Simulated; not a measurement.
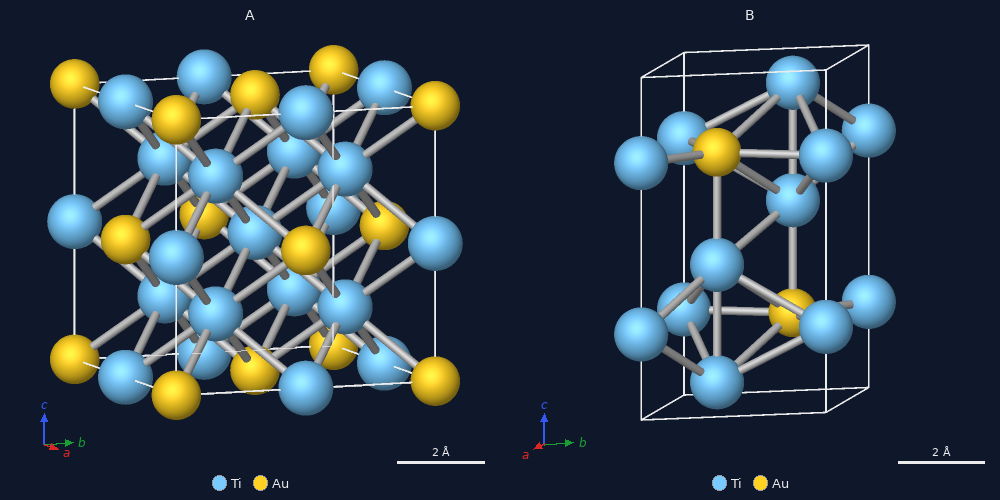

Two structures of Ti3Au, each relaxed to rest (conventional cells in solid outline, small ones repeated, not to one scale). Method: DFT PBE, scalar-relativistic, plane waves, PAW, without spin polarisation.

### Name structures A and B.

A: D0₃ (BiF₃ or Fe₃Al type), Fm-3m. B: 8 atoms a cell on a primitive hexagonal lattice, P6_3/mmc.

### Which structure is more stable?

A is lower, by 117 meV/atom at this level of theory (energies at zero smearing). Volumes: A 16.7, B 18.1 Å³/atom.

One or both may be structure types tried for this composition rather than known phases.

Timing: of two timed runs behind this (PBE cell relaxation; inputs of 4 to 8 atoms), the shorter took 37 s of wall time and the longer 5.9 min, on one thread of Arm Neoverse V1. The hosts were shared, and the program was a development build.
